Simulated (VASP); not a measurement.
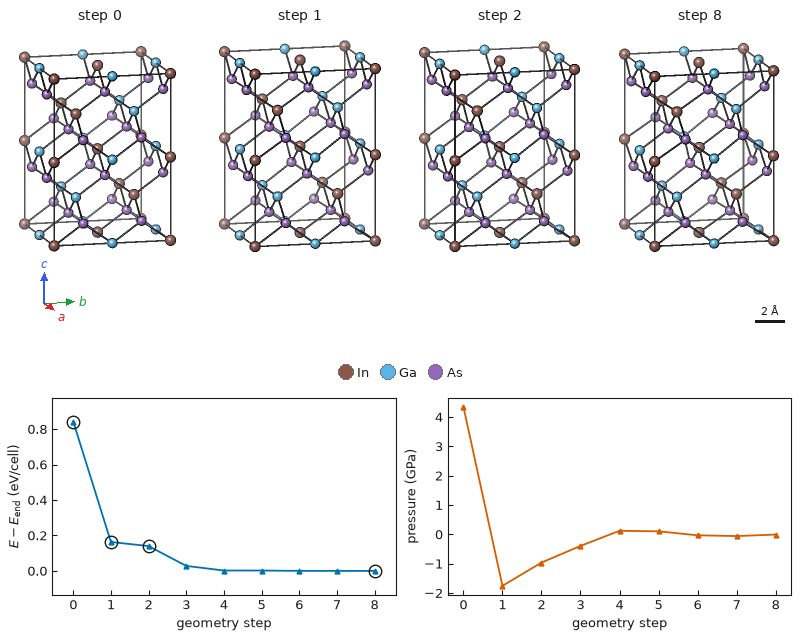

Frames of a relaxation of crystalline InGaAs2 (a generated structure, set up in Ima2), marked on the history of the run. Style: ball-and-stick. Shown: the conventional cell (2 times the calculation's cell), slightly off an axis. Lengths and directions refer to the drawn axes.

The run lets cell and atoms move.

The calculation used Kohn-Sham DFT of a periodic cell, PBE, VASP PAW PBE potentials, recommended in VASP 6.6.1.

Input
```
PREC     = Accurate       # precision mode
ENCUT    = 520            # plane-wave cutoff, eV
EDIFF    = 1E-6           # SCF threshold, eV
ISMEAR   = 0              # smearing method
SIGMA    = 0.03           # smearing width, eV
LREAL    = False          # projectors in reciprocal space
LASPH    = True           # aspherical terms in the spheres
NELM     = 60             # most SCF steps
ALGO     = Normal         # electronic algorithm
ISIF     = 3              # what is computed and relaxed
LWAVE    = False          # write WAVECAR
LCHARG   = False          # write CHGCAR
GGA      = PE             # functional
IBRION   = 2              # ionic algorithm
NSW      = 60             # ionic steps
EDIFFG   = -0.01          # ionic threshold
```

Launched with:
```bash
cat potpaw_PBE.64/In_d/POTCAR potpaw_PBE.64/Ga_d/POTCAR potpaw_PBE.64/As/POTCAR > POTCAR
mpirun -np 1 vasp_std > vasp.out
```

**What happens along the run?**

Over 8 geometry steps the energy falls by 0.842 eV per cell of the calculation. Largest force component: 1.4 eV/Å at the start, 0.0057 eV/Å at the end. The pressure goes from 4.35 to 0.00 GPa. The largest moves relative to the cell, 0.12 Å, are those of As atoms. Largest moves by element: As 0.12 Å, In 0.01 Å. Ga stays in place. Cell: a 8.287 → 8.452 Å (+2.0 %), b 8.287 → 8.460 Å (+2.1 %), c 11.720 → 11.935 Å (+1.8 %). Volume +6.0 %. Near-neighbour distances that change, for instance: As–In 2.537 → 2.677 Å, As–In 2.537 → 2.654 Å, As–In 2.537 → 2.628 Å, As–Ga 2.537 → 2.481 Å. Bond angles that change, for instance: In–As–In 109.5° → 105.2°, Ga–As–Ga 109.5° → 113.6°, As–In–As 109.5° → 106.3°. The space group stays Ima2 (No. 46). From step 0 to 1: As atoms move most (0.07 Å), volume +10.2 %, energy −0.679 eV per cell of the calculation. From step 1 to 2: volume −1.6 %, energy −23.2 meV per cell of the calculation. From step 2 to 8: As atoms move most (0.06 Å), volume −2.3 %, energy −0.140 eV per cell of the calculation.

```tsv
step	E − E(0), meV/atom	largest force component, eV/Å	pressure, GPa	volume, Å³/atom
0	0.00	1.4194	4.35	25.154
1	-42.43	0.3891	-1.75	27.724
2	-43.88	0.5284	-0.96	27.288
3	-50.86	0.2457	-0.39	26.907
4	-52.49	0.0584	0.12	26.614
5	-52.49	0.0593	0.10	26.627
6	-52.61	0.0360	-0.03	26.687
7	-52.61	0.0315	-0.06	26.698
8	-52.64	0.0057	0.00	26.669
```

Run time: the PBE cell relaxation behind this (16 atoms in its input) needed 62 min on one MPI rank of AMD EPYC 9R45 (Zen 5). The host was shared with other jobs, which can slow a run.
